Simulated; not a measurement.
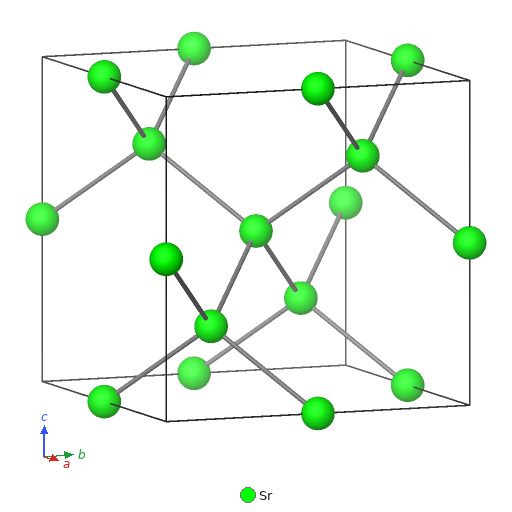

System: Sr, space group Fd-3m (No. 227). The picture shows the conventional cell.

Starting cell:
```
CELL_PARAMETERS angstrom
0.00000 4.60460 4.60460
4.60460 0.00000 4.60460
4.60460 4.60460 0.00000
ATOMIC_POSITIONS crystal
Sr 0.12500 0.12500 0.12500
Sr 0.87500 0.87500 0.87500
```

Input of one of the runs behind the figure:
```
crystal:
  lattice:
    - [0.0, 4.5423671288, 4.5423671288]
    - [4.5423671288, 0.0, 4.5423671288]
    - [4.5423671288, 4.5423671288, 0.0]
  atoms:
    - { symbol: Sr, position: [0.125, 0.125, 0.125] }
    - { symbol: Sr, position: [0.875, 0.875, 0.875] }
hamiltonian:
  xc: lda
  pseudopotentials:
    kind: paw
    paw:
      Sr: "pseudopotentials/Sr.paw"
basis:
  ecutwfc: 420
  fft_grid_basis: typed
kpoints:
  mp_grid: { grid: [7, 7, 7], shift: [0, 0, 0] }
magnetization:
  spin_polarized: false
scf:
  occupations: { method: fermi_dirac, width: 0.1 }
  lower_state_search: "off"
output:
  stress: true
```

Command:
```bash
dft run input.yaml --threads 2 --pin off --max-ram 5120MiB --backend cpu --events-out ev --progress --plain --runs-dir out
```

Method: plane-wave DFT, scalar-relativistic PAW made under PBE with cores redone for the functional, no dispersion; the given relaxed cell is scaled uniformly, energy at zero smearing counts from the unscaled cell, pressure at the given Fermi-Dirac smearing is positive in compression. Level: LDA, no spin polarisation.

```json
{"setting": "wave cutoff", "value": "420 eV"}
{"setting": "smearing width", "value": "0.1 eV"}
{"setting": "k mesh", "value": "7×7×7"}
```

V(given) is 97.63 Å³/atom; the printed pressures vanish at a volume slightly off the minimum of the energy fit, as a finite basis (Pulay stress) and smearing make them.

Describe the result: the energy change per atom and pressure against V/V(given). The V/V(given) takes the values 0.88, 0.92, 0.96, 1.00, 1.04, 1.08, 1.12.

A third-order Birch–Murnaghan fit gives V0 = 98.92 Å³/atom, B0 = 2.88 GPa. The energy change per atom is 16.81 meV at V/V(given) 0.88 and 8.91 meV at 1.12; the lowest computed point is at V/V(given) 1.00 (0.00 meV), and no other minimum shows. The pressure falls from 0.39 GPa at V/V(given) 0.88 to −0.30 GPa at 1.12, and changes sign near 1.00.

| V/V(given) | energy change per atom (meV) | pressure (GPa) |
| --- | --- | --- |
| 0.88 | 16.81 | 0.39 |
| 0.92 | 7.95 | 0.25 |
| 0.96 | 2.41 | 0.12 |
| 1.00 | 0.00 | −0.01 |
| 1.04 | 0.47 | −0.12 |
| 1.08 | 3.53 | −0.21 |
| 1.12 | 8.91 | −0.30 |

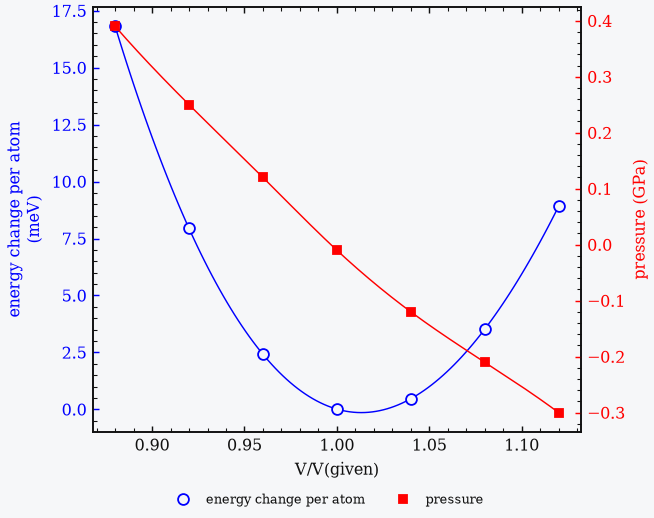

Time and hardware: 7 timed runs behind this (inputs of 2 atoms) took 1.7 to 3.4 s of wall time each (median 2.8 s), on 2 threads of Intel Xeon Platinum 8259CL (Skylake/Cascade Lake). The hosts were shared, so the times are rough. The program was a development build.
